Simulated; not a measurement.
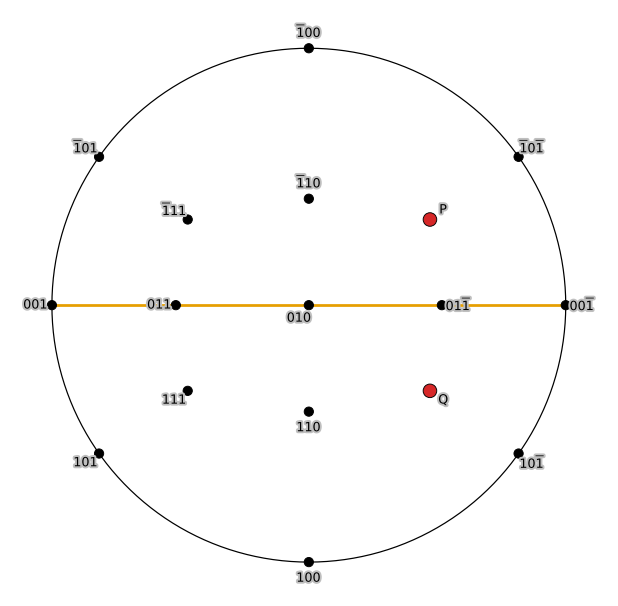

For Si, the geometry relaxed with the program, DFT PBE, scalar-relativistic, plane waves, PAW; the starting structure was generated, so it need not be a known form of this composition: stereographic projection of plane normals (upper hemisphere) centred on (0 1 0). All values are computed from the atomic coordinates in the standard setting (tolerance 0.002 Å).

a = 3.580 Å, b = 3.582 Å, c = 2.532 Å, α = 90.00°, β = 90.00°, γ = 90.00°.

Question: Index the poles marked P, Q.

Answer: P is (−1 1 −1), 60.0° from the centre; Q is (1 1 −1), 60.0° from the centre.

Question: Which zone does the coloured great circle trace?

Answer: The zone [1 0 0]: its poles satisfy h = 0.

Question: What is the angle between the normals of (0 1 1) and (−1 0 −1), and what are their d_hkl = 1/|g|?

Answer: 131.8°; d = 2.068 Å and 2.067 Å.

The PBE cell relaxation behind this took 2.3 min of wall time on one thread (processor not recorded). The program was a development build.
